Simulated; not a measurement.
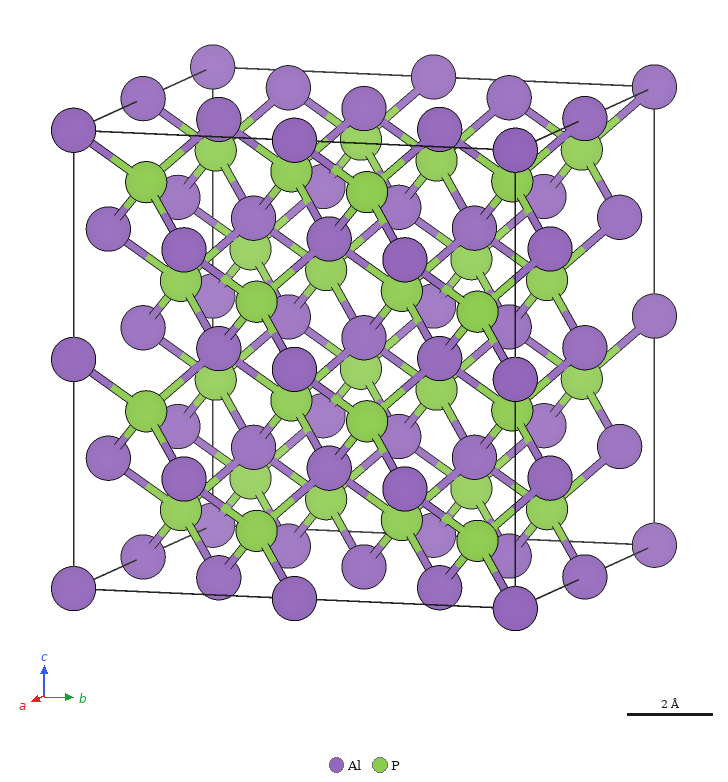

**Figure 1.** The input geometry (ball-and-stick view of the cell of the calculation, seen slightly off an axis). Near neighbours in the crystal (not all of them lie inside the picture): Al has 4 P at 2.37 Å; P has 4 Al at 2.37 Å.

**Al32P32: single-point calculation**

System: Al32P32 (F-43m, 64 atoms in the cell).
Method: DFT, PBEsol, PAW, plane waves.

The structure was built on a prototype by a generator.

### What the program printed
```
Pseudopotentials: kind: paw
Functional definition: PBEsol
  exchange = pbesol_x
  correlation = pbesol_c
Crystal: 64 atoms, lattice volume = 1309.339 Å³
Basis set: ecut = 420 eV, 25677 PW (Γ), exchange–correlation on 150×150×150 points (8 copies of the dense FFT grid, shifted against one another)
Bands: 192, of which v1, the nominal top of the filled ones, is band 128 counted from 1 (127 counted from 0)
Symmetry: 1 space group operations
k-points: 1
Non-local potential: Al, projectors of the file, l = 0: 2, l = 1: 2, l = 2: 1
Non-local potential: P, projectors of the file, l = 0: 2, l = 1: 2, l = 2: 2
PAW form: soft (Blöchl's): semilocal exchange-correlation on the pseudo side does not see the compensation charge
PAW frozen core: Al, regenerated for the run's functional, and the local potential with it (the file was generated under x = pbe(κ = 0.804, μ = 0.2195149727645171), c = pbe(β = 0.06672455060314922))
PAW frozen core: P, regenerated for the run's functional, and the local potential with it (the file was generated under x = pbe(κ = 0.804, μ = 0.2195149727645171), c = pbe(β = 0.06672455060314922))
PAW one-centre angular grid: Al, 110 points (default); XC on 64 Gauss nodes
PAW one-centre angular grid: P, 110 points (default); XC on 64 Gauss nodes
Initial density: superposition of atomic densities (neutral atoms: chi_scale 0, normalization atom), corrected by the library's trained network
Initial wavefunctions: pseudopotential atomic-orbital guess
Functional: x = pbesol(κ = 0.804, μ = 0.12345679012345678), c = pbesol(β = 0.046)
SCF iter   1: F=—  HF=-40503.594164 eV  |F-HF|=—  |Δ(HF+E_count)|=         —  Δρ=3.94e-3  dr2=3.35e-1  ethr=1.77e-3  ⟨swp⟩=8.0  Hψ=1039  notcnv=0  defer=22
preconditioner: auto → Resta (q_TF=auto, 2.079 Å⁻¹)  ε∞=4.9  [insulator: Δε(μ)=2.029 eV  Ē_g=8.363 eV  σ=0.010 eV  W_gap=1.00  n_scr=202 (ndim 8)  ℏωp=16.4 eV  f_vac=0.000  D(μ)=0.00/eV (n_scr^D=0)  ε∞_Penn≈4.9]
SCF iter   2: F=—  HF=-40503.517253 eV  |F-HF|=—  |Δ(HF+E_count)|=   7.69e-2  Δρ=1.93e-3  dr2=7.68e-2  ethr=1.31e-4  ⟨swp⟩=2.0  Hψ=301  notcnv=0  defer=58
SCF iter   3: F=—  HF=-40503.504469 eV  |F-HF|=—  |Δ(HF+E_count)|=   1.28e-2  Δρ=3.98e-4  dr2=2.99e-3  ethr=3.00e-5  ⟨swp⟩=2.0  Hψ=230  notcnv=0  defer=58
SCF iter   4: F=—  HF=-40503.505620 eV  |F-HF|=—  |Δ(HF+E_count)|=   1.15e-3  Δρ=7.09e-5  dr2=7.19e-5  ethr=1.17e-6  ⟨swp⟩=2.0  Hψ=255  notcnv=0  defer=58
SCF iter   5: F=—  HF=-40503.505029 eV  |F-HF|=—  |Δ(HF+E_count)|=   5.91e-4  Δρ=1.05e-5  dr2=3.49e-6  ethr=2.81e-8  ⟨swp⟩=3.0  Hψ=264  notcnv=0  defer=58
SCF iter   6: F=—  HF=-40503.505029 eV  |F-HF|=—  |Δ(HF+E_count)|=   2.62e-8  Δρ=3.42e-6  dr2=3.35e-7  ethr=1.36e-9  ⟨swp⟩=3.0  Hψ=332  notcnv=0  defer=58
SCF iter   7: F=-40503.505029 eV  HF=-40503.505029 eV  |F-HF|=1.22e-9  |Δ(HF+E_count)|=   7.47e-9  Δρ=8.40e-7  dr2=1.36e-8  ethr=3.91e-11  ⟨swp⟩=18.0  Hψ=1306  notcnv=0
SCF 1 converged in 7 iterations: F = -40503.505029 eV  dr2 = 1.36e-8
  greatest PAW one-centre occupation: 0.778 electrons in one spin orbital (limit 2), on the P atom at site 49 (counted from 0), in its partial waves of l = 0
```

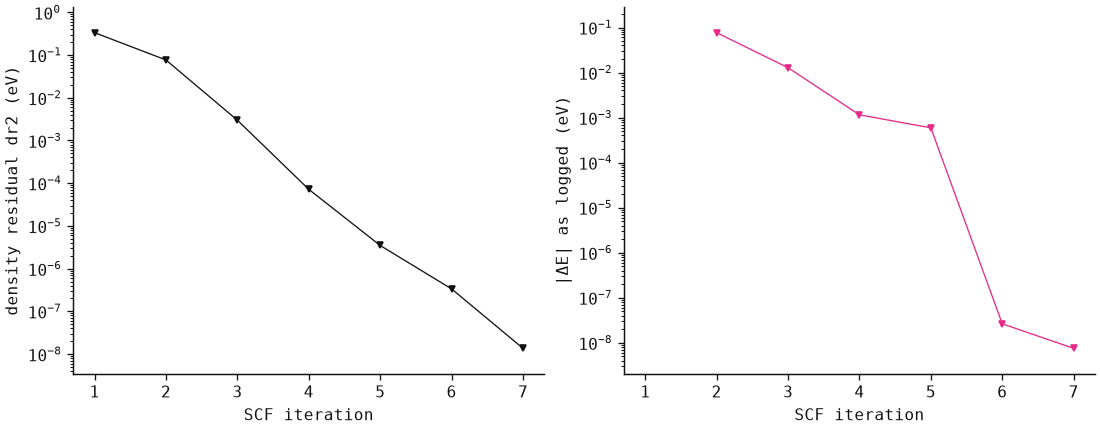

**Figure 2.** Convergence of the self-consistent field: density residual dr2 and size of the energy change against the SCF iteration. The residual falls at every step.

```
NSCF: frozen V_eff on 1 k-points
SCF converged after 7 iterations
Free energy (F): -40503.505029 eV
Harris-Foulkes:  -40503.505029 eV  (|F-HF|=1.22e-9)
Internal energy: -40503.505029 eV  (E = F + TS)
E sigma→0 (E₀):  -40503.505029 eV
Fermi energy:    5.828863 eV
--- Per-component energies (eV) ---
  E_band       = 125.460375
  E_kinetic    = 2992.247804
  E_local      = -2638.803834  (includes V_loc(G=0)·N_el)
  E_nonlocal   = 1435.528109
  E_hartree    = 790.110067
  E_xc         = -3215.359423
  E_vxc        = -2877.954069  (∫ρ·V_xc dr)
  E_paw        = -32290.167896  (= ΣΔE_a)
  E_vpaw       = -365.778670  (= ΣTr[D̂ρ^β])
  E_aug_tail   = 0.000020  (compensation charges beyond the density's cutoff)
  E_ewald      = -7579.147398
  E_core_change = 2.087523  (= ΣΔE_core)
  E_smearing   = -0.000000  (= −TS)
  E_closure    = 0.000000  (closes the sum)
  Σ components = -40503.505029   (vs F -40503.505029, Δ=0.00e0)
--- Forces (eV/Å), atoms counted from 1 ---
  atom   1  Al    -0.00983053    -0.00983102    -0.00983393
  atom   2  Al    -0.00982398    -0.00982798    -0.00983327
  atom   3  Al    -0.00982762    -0.00983138    -0.00982804
  atom   4  Al    -0.00983654    -0.00982784    -0.00982693
  atom   5  Al    -0.00983643    -0.00982961    -0.00983129
  atom   6  Al    -0.00982658    -0.00983081    -0.00982611
  atom   7  Al    -0.00982920    -0.00983004    -0.00983280
  atom   8  Al    -0.00983112    -0.00982875    -0.00983040
  atom   9  Al    -0.00982640    -0.00983165    -0.00983013
  atom  10  Al    -0.00983136    -0.00983394    -0.00983041
  atom  11  Al    -0.00982963    -0.00982818    -0.00983020
  atom  12  Al    -0.00983104    -0.00982993    -0.00982687
  atom  13  Al    -0.00982709    -0.00982746    -0.00982586
  atom  14  Al    -0.00982982    -0.00982855    -0.00982958
  atom  15  Al    -0.00983282    -0.00982897    -0.00983365
  atom  16  Al    -0.00983031    -0.00983392    -0.00983267
  atom  17  Al    -0.00983184    -0.00982499    -0.00983208
  atom  18  Al    -0.00982836    -0.00983408    -0.00982931
  atom  19  Al    -0.00982509    -0.00982749    -0.00983097
  atom  20  Al    -0.00983035    -0.00983143    -0.00983007
  atom  21  Al    -0.00982990    -0.00983653    -0.00982774
  atom  22  Al    -0.00983142    -0.00982960    -0.00982824
  atom  23  Al    -0.00982742    -0.00983523    -0.00982675
  atom  24  Al    -0.00983285    -0.00982260    -0.00983469
  atom  25  Al    -0.00982850    -0.00982908    -0.00982444
  atom  26  Al    -0.00982860    -0.00983457    -0.00982744
  atom  27  Al    -0.00983026    -0.00982517    -0.00983124
  atom  28  Al    -0.00982746    -0.00982941    -0.00983460
  atom  29  Al    -0.00983438    -0.00983054    -0.00983628
  atom  30  Al    -0.00983305    -0.00983003    -0.00983323
  atom  31  Al    -0.00983113    -0.00983140    -0.00982619
  atom  32  Al    -0.00982746    -0.00982920    -0.00982376
  atom  33  P      0.00983203     0.00982901     0.00983604
  atom  34  P      0.00982467     0.00983012     0.00982251
  atom  35  P      0.00983085     0.00983132     0.00982568
  atom  36  P      0.00982606     0.00983434     0.00983023
  atom  37  P      0.00981930     0.00983012     0.00983204
  atom  38  P      0.00982851     0.00982817     0.00982964
  atom  39  P      0.00982810     0.00982287     0.00982315
  atom  40  P      0.00984313     0.00982251     0.00983422
  atom  41  P      0.00983717     0.00982600     0.00982873
  atom  42  P      0.00982838     0.00982442     0.00983118
  atom  43  P      0.00982525     0.00983494     0.00982000
  atom  44  P      0.00982302     0.00982995     0.00982963
  atom  45  P      0.00982648     0.00982868     0.00983838
  atom  46  P      0.00982329     0.00983670     0.00982842
  atom  47  P      0.00982822     0.00982913     0.00983237
  atom  48  P      0.00983213     0.00982544     0.00982938
  atom  49  P      0.00982218     0.00983583     0.00982135
  atom  50  P      0.00983089     0.00982530     0.00983560
  atom  51  P      0.00982881     0.00982761     0.00982664
  atom  52  P      0.00983319     0.00982727     0.00983544
  atom  53  P      0.00983772     0.00983100     0.00982735
  atom  54  P      0.00983646     0.00982606     0.00982434
  atom  55  P      0.00981973     0.00982529     0.00983256
  atom  56  P      0.00981918     0.00982796     0.00982120
  atom  57  P      0.00982219     0.00981690     0.00982306
  atom  58  P      0.00982968     0.00982607     0.00982809
  atom  59  P      0.00982223     0.00983483     0.00983102
  atom  60  P      0.00983019     0.00982807     0.00982960
  atom  61  P      0.00983714     0.00983153     0.00982228
  atom  62  P      0.00982289     0.00984294     0.00982807
  atom  63  P      0.00983697     0.00982640     0.00982906
  atom  64  P      0.00982861     0.00982765     0.00982926
  max |Σ_I F_I| component: 4.39e-5 eV/Å
--- Stress (GPa, compression-positive) ---
        0.024965      -0.571752      -0.571751
       -0.571752       0.024965      -0.571753
       -0.571751      -0.571753       0.024965
  P = ⅓ Tr σ = 0.0250 GPa (0.250 kbar)
--- Band table (eV) ---
  k-point 0: bands = ["-6.3788", "-5.9376", "-5.9376", "-5.9376", "-5.5458", "-5.5458", "-5.5458", "-5.2405", "-5.1481", "-5.1481", "-5.1480", "-4.8838", "-4.8838", "-4.8838", "-4.8838", "-4.8838", "-4.8838", "-4.8012", "-4.8012", "-4.8012", "-4.5209", "-4.5209", "-4.5209", "-4.3444", "-4.3444", "-4.3444", "-4.2958", "-4.2958", "-4.2958", "-4.2958", "-4.2958", "-4.2958", "-0.4006", "-0.4006", "-0.4006", "-0.1102", "-0.1102", "-0.1102", "-0.0769", "-0.0769",
      "-0.0769", "-0.0207", "-0.0207", "-0.0207", "-0.0207", "-0.0207", "-0.0207", "0.1030", "0.3127", "0.3127", "0.3127", "0.3127", "0.3127", "0.3127", "0.9546", "0.9546", "0.9546", "1.1624", "1.1624", "1.1624", "1.7278", "1.7278", "1.7278", "1.7278", "1.7278", "1.7278", "1.8208", "1.8208", "1.8208", "2.3040", "2.3040", "2.3040", "2.3346", "2.3346", "2.3346", "2.4602", "2.4602", "2.4602", "2.4602", "2.4602",
      "2.4602", "2.7654", "2.7654", "2.7654", "2.7654", "2.7654", "2.7654", "2.9782", "2.9782", "2.9782", "3.0323", "3.0323", "3.0323", "3.3412", "3.3412", "3.3412", "3.3438", "3.3438", "3.3438", "3.3827", "3.3827", "3.3827", "3.6348", "3.6348", "3.6348", "3.6348", "3.6348", "3.6348", "3.6532", "3.6532", "3.6532", "3.7007", "3.9055", "3.9055", "3.9055", "4.0954", "4.0954", "4.0954", "4.1622", "4.1622",
      "4.1622", "4.2621", "4.2621", "4.4931", "4.4931", "4.4931", "4.7912", "4.7912", "6.8706", "6.8706", "6.8706", "7.5908", "7.5908", "7.5908", "7.7790", "7.9562", "7.9562", "7.9562", "8.1286", "8.1286", "8.1286", "8.2258", "8.2258", "8.2258", "8.2258", "8.2258", "8.2258", "8.2531", "8.2531", "8.2531", "8.5283", "8.5769", "8.5769", "8.5769", "8.7887", "8.7887", "8.7887", "8.7988", "8.7988", "8.7988",
      "8.7988", "8.7988", "8.7988", "8.8248", "8.8248", "8.8248", "9.5381", "9.5381", "9.5381", "9.6282", "9.6282", "9.6282", "9.6388", "9.6388", "9.6388", "9.6388", "9.6388", "9.6388", "9.7190", "9.7190", "9.8205", "9.8205", "9.9368", "9.9681", "9.9681", "9.9681", "10.0934", "10.0934", "10.0934", "10.0934", "10.0934", "10.0934"]
--- Löwdin populations: 64 sites ---
  site symbol       q [e]
     0     Al      2.6198
     1     Al      2.6198
     2     Al      2.6198
     3     Al      2.6198
     4     Al      2.6198
     5     Al      2.6198
     6     Al      2.6198
     7     Al      2.6198
     8     Al      2.6198
     9     Al      2.6198
    10     Al      2.6198
    11     Al      2.6198
    12     Al      2.6198
    13     Al      2.6198
    14     Al      2.6198
    15     Al      2.6198
    16     Al      2.6198
    17     Al      2.6198
    18     Al      2.6198
    19     Al      2.6198
    20     Al      2.6198
    21     Al      2.6198
    22     Al      2.6198
    23     Al      2.6198
    24     Al      2.6198
    25     Al      2.6198
    26     Al      2.6198
    27     Al      2.6198
    28     Al      2.6198
    29     Al      2.6198
    30     Al      2.6198
    31     Al      2.6198
    32      P      5.3220
    33      P      5.3220
    34      P      5.3220
    35      P      5.3220
    36      P      5.3220
    37      P      5.3220
    38      P      5.3220
    39      P      5.3220
    40      P      5.3220
    41      P      5.3220
    42      P      5.3220
    43      P      5.3220
    44      P      5.3220
    45      P      5.3220
    46      P      5.3220
    47      P      5.3220
    48      P      5.3220
    49      P      5.3220
    50      P      5.3220
    51      P      5.3220
    52      P      5.3220
    53      P      5.3220
    54      P      5.3220
    55      P      5.3220
    56      P      5.3220
    57      P      5.3220
    58      P      5.3220
    59      P      5.3220
    60      P      5.3220
    61      P      5.3220
    62      P      5.3220
    63      P      5.3220
  spilling = 0.007269 (of n_electrons = 256.000000)
```

This output came from the following input.

### The input
```yaml
crystal:
  lattice:
    - [10.940000, 0.000000, 0.000000]
    - [0.000000, 10.940000, 0.000000]
    - [0.000000, 0.000000, 10.940000]
  atoms:
    - { symbol: Al, position: [0.000000, 0.000000, 0.000000] }
    - { symbol: Al, position: [0.000000, 0.000000, 0.500000] }
    - { symbol: Al, position: [0.000000, 0.500000, 0.000000] }
    - { symbol: Al, position: [0.000000, 0.500000, 0.500000] }
    - { symbol: Al, position: [0.500000, 0.000000, 0.000000] }
    - { symbol: Al, position: [0.500000, 0.000000, 0.500000] }
    - { symbol: Al, position: [0.500000, 0.500000, 0.000000] }
    - { symbol: Al, position: [0.500000, 0.500000, 0.500000] }
    - { symbol: Al, position: [0.250000, 0.250000, 0.000000] }
    - { symbol: Al, position: [0.250000, 0.250000, 0.500000] }
    - { symbol: Al, position: [0.250000, 0.750000, 0.000000] }
    - { symbol: Al, position: [0.250000, 0.750000, 0.500000] }
    - { symbol: Al, position: [0.750000, 0.250000, 0.000000] }
    - { symbol: Al, position: [0.750000, 0.250000, 0.500000] }
    - { symbol: Al, position: [0.750000, 0.750000, 0.000000] }
    - { symbol: Al, position: [0.750000, 0.750000, 0.500000] }
    - { symbol: Al, position: [0.250000, 0.000000, 0.250000] }
    - { symbol: Al, position: [0.250000, 0.000000, 0.750000] }
    - { symbol: Al, position: [0.250000, 0.500000, 0.250000] }
    - { symbol: Al, position: [0.250000, 0.500000, 0.750000] }
    - { symbol: Al, position: [0.750000, 0.000000, 0.250000] }
    - { symbol: Al, position: [0.750000, 0.000000, 0.750000] }
    - { symbol: Al, position: [0.750000, 0.500000, 0.250000] }
    - { symbol: Al, position: [0.750000, 0.500000, 0.750000] }
    - { symbol: Al, position: [0.000000, 0.250000, 0.250000] }
    - { symbol: Al, position: [0.000000, 0.250000, 0.750000] }
    - { symbol: Al, position: [0.000000, 0.750000, 0.250000] }
    - { symbol: Al, position: [0.000000, 0.750000, 0.750000] }
    - { symbol: Al, position: [0.500000, 0.250000, 0.250000] }
    - { symbol: Al, position: [0.500000, 0.250000, 0.750000] }
    - { symbol: Al, position: [0.500000, 0.750000, 0.250000] }
    - { symbol: Al, position: [0.500000, 0.750000, 0.750000] }
    - { symbol: P, position: [0.125000, 0.125000, 0.125000] }
    - { symbol: P, position: [0.125000, 0.125000, 0.625000] }
    - { symbol: P, position: [0.125000, 0.625000, 0.125000] }
    - { symbol: P, position: [0.125000, 0.625000, 0.625000] }
    - { symbol: P, position: [0.625000, 0.125000, 0.125000] }
    - { symbol: P, position: [0.625000, 0.125000, 0.625000] }
    - { symbol: P, position: [0.625000, 0.625000, 0.125000] }
    - { symbol: P, position: [0.625000, 0.625000, 0.625000] }
    - { symbol: P, position: [0.375000, 0.375000, 0.125000] }
    - { symbol: P, position: [0.375000, 0.375000, 0.625000] }
    - { symbol: P, position: [0.375000, 0.875000, 0.125000] }
    - { symbol: P, position: [0.375000, 0.875000, 0.625000] }
    - { symbol: P, position: [0.875000, 0.375000, 0.125000] }
    - { symbol: P, position: [0.875000, 0.375000, 0.625000] }
    - { symbol: P, position: [0.875000, 0.875000, 0.125000] }
    - { symbol: P, position: [0.875000, 0.875000, 0.625000] }
    - { symbol: P, position: [0.375000, 0.125000, 0.375000] }
    - { symbol: P, position: [0.375000, 0.125000, 0.875000] }
    - { symbol: P, position: [0.375000, 0.625000, 0.375000] }
    - { symbol: P, position: [0.375000, 0.625000, 0.875000] }
    - { symbol: P, position: [0.875000, 0.125000, 0.375000] }
    - { symbol: P, position: [0.875000, 0.125000, 0.875000] }
    - { symbol: P, position: [0.875000, 0.625000, 0.375000] }
    - { symbol: P, position: [0.875000, 0.625000, 0.875000] }
    - { symbol: P, position: [0.125000, 0.375000, 0.375000] }
    - { symbol: P, position: [0.125000, 0.375000, 0.875000] }
    - { symbol: P, position: [0.125000, 0.875000, 0.375000] }
    - { symbol: P, position: [0.125000, 0.875000, 0.875000] }
    - { symbol: P, position: [0.625000, 0.375000, 0.375000] }
    - { symbol: P, position: [0.625000, 0.375000, 0.875000] }
    - { symbol: P, position: [0.625000, 0.875000, 0.375000] }
    - { symbol: P, position: [0.625000, 0.875000, 0.875000] }
  symmetry: { detect: false }
kpoints:
  mp_grid: { grid: [1, 1, 1], shift: [0.25, 0.25, 0.25] }
hamiltonian:
  xc: pbesol
scf:
  occupations: { method: fermi_dirac, width: 0.01 }
output:
  forces: true
  eigenvalues: true
  stress: true
  populations: true
  eigenstates: { kpoints: [[0.25, 0.25, 0.25]], e_range: [-6.0, 6.0], localisation: true }
```

### Results in brief

| quantity | value |
| --- | --- |
| outcome | converged |
| space group (tolerance 0.01 Å) | F-43m (216) |
| electrons treated | 256 |
| free energy | −40503.5050 eV |
| Fermi energy | 5.829 eV |
| pressure | 0.03 GPa |
| largest force (length of the vector) | 0.017 eV/Å |
| hardware | 7 CPU threads, shared host |
| wall time | 21 s (CPU time 2 min) |
| peak memory | 2.1 GiB |

### Notes

The k-point mesh may be coarse for a cell of this size, so the results may not be converged.
